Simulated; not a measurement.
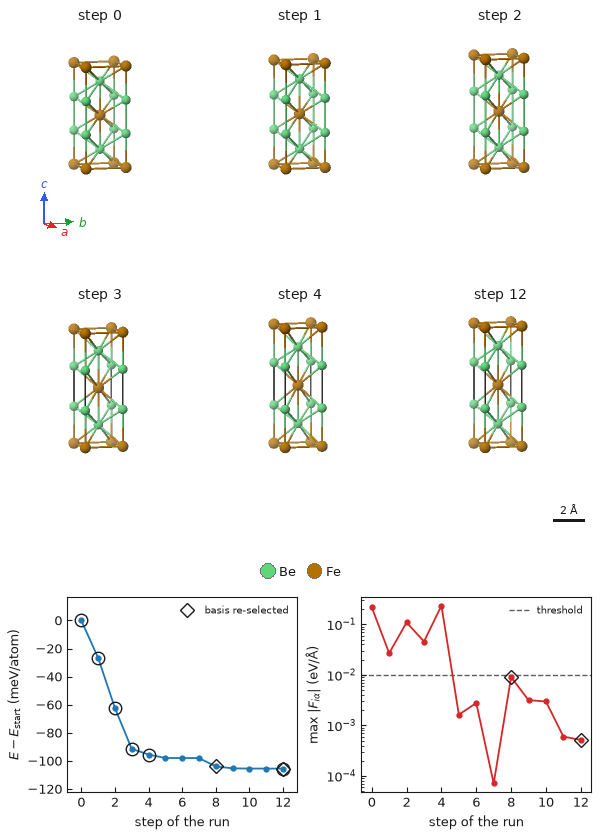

Frames of a relaxation of crystalline Be₂Fe (built on the MoSi2 (C11b)_139 type), marked on the history of the run. A ball-and-stick model of the conventional cell (2 times the calculation's cell), seen slightly off an axis. Lengths and directions refer to the drawn axes.

Case: MoSi2 (C11b) type (I4/mmm, No. 139).

Computed with DFT PBE, scalar-relativistic, plane waves, PAW.

Input
```yaml
crystal:
  lattice:
    - [-1.3850137465, 1.3850137465, 3.3976118468]
    - [1.3850137465, -1.3850137465, 3.3976118468]
    - [1.3850137465, 1.3850137465, -3.3976118468]
  atoms:
    - { symbol: Be, position: [0.665, 0.665, 0.0] }
    - { symbol: Be, position: [0.335, 0.335, 0.0] }
    - { symbol: Fe, position: [0.0, 0.0, 0.0], spin: 0.79 }
basis:
  ecutwfc: 420
kpoints:
  mp_grid: { grid: [24, 24, 24] }
hamiltonian:
  xc: pbe
scf:
  occupations: { method: gaussian, width: 0.1 }
output:
  forces: true
  stress: true
  eigenvalues: true
  populations: true
magnetization:
  spin_polarized: true
relax:
  adjacent_minimum: "off"
  f_tol: 0.01
  max_steps: 80
  cell: { stress_tol: 0.05 }
```

Command:
```bash
dft run input.yaml --threads 1 --pin off --max-ram 2560MiB --backend cpu --events-out ev --progress --plain --runs-dir out
```

Q: What happens along the run?

A: The energy falls by 106 meV per atom in 10 accepted moves (12 points after the start). Largest force component: 0.22 eV/Å at the start, 0.00052 eV/Å at the end. The pressure goes from −0.16 to 0.01 GPa. At 2 points the geometry stayed and the basis and grid were re-selected for the new cell (energy shift of 6.0 meV per atom at most each time). The largest moves relative to the cell, 0.082 Å, are those of Be1 and Be2. Be2 goes along −c. Fe stays in place. The drawn cell changes as follows: a = b 2.770 → 2.553 Å (−7.9 %), c 6.795 → 8.035 Å (+18.2 %); the volume changes by +0.4 %. Some distances before and after: Be1–Be2 2.242 → 2.815 Å, Be1–Fe3 2.276 → 2.610 Å, Fe3–Fe3 2.770 → 2.553 Å, Be1–Be2 (another image) 2.274 → 2.169 Å. The space group stays I4/mmm (No. 139). Energy changes below include the shifts from bases selected anew. From step 0 to 1: volume −0.5 %, energy −26.6 meV per atom. From step 1 to 2: Be atoms move most (0.03 Å), volume −0.4 %, energy −35.8 meV per atom. From step 2 to 3: Be atoms move most (0.05 Å), volume −0.1 %, energy −29.1 meV per atom. From step 3 to 4: Be atoms move most (0.02 Å), volume +1.2 %, energy −4.0 meV per atom. From step 4 to 12: Be atoms move most (0.03 Å), volume +0.3 %, energy −10.1 meV per atom.

```
step  E − E(0), meV/atom  largest force component, eV/Å  pressure, GPa  volume, Å³/atom                      note
   0                0.00                         0.2182          -0.16            8.690                          
   1              -26.57                         0.0269           0.53            8.645                          
   2              -62.32                         0.1091           1.04            8.610                          
   3              -91.44                         0.0458           0.98            8.598                          
   4              -95.45                         0.2347          -1.52            8.703                          
   5              -97.96                         0.0016          -0.10            8.651                          
   6              -97.96                         0.0028           0.18            8.638                          
   7              -97.97                         0.0001           0.00            8.647                          
   8             -103.96                         0.0090           1.14            8.647  same geometry, new basis
   9             -105.30                         0.0032           0.38            8.699                          
  10             -105.46                         0.0030           0.02            8.724                          
  11             -105.46                         0.0006           0.00            8.726                          
  12             -105.50                         0.0005           0.01            8.726  same geometry, new basis
```

The PBE cell relaxation behind this (3 atoms in its input) took 16 min of wall time on one thread of Arm Neoverse V1, with a peak memory of 0.98 GiB. The host was shared, and the program was a development build.
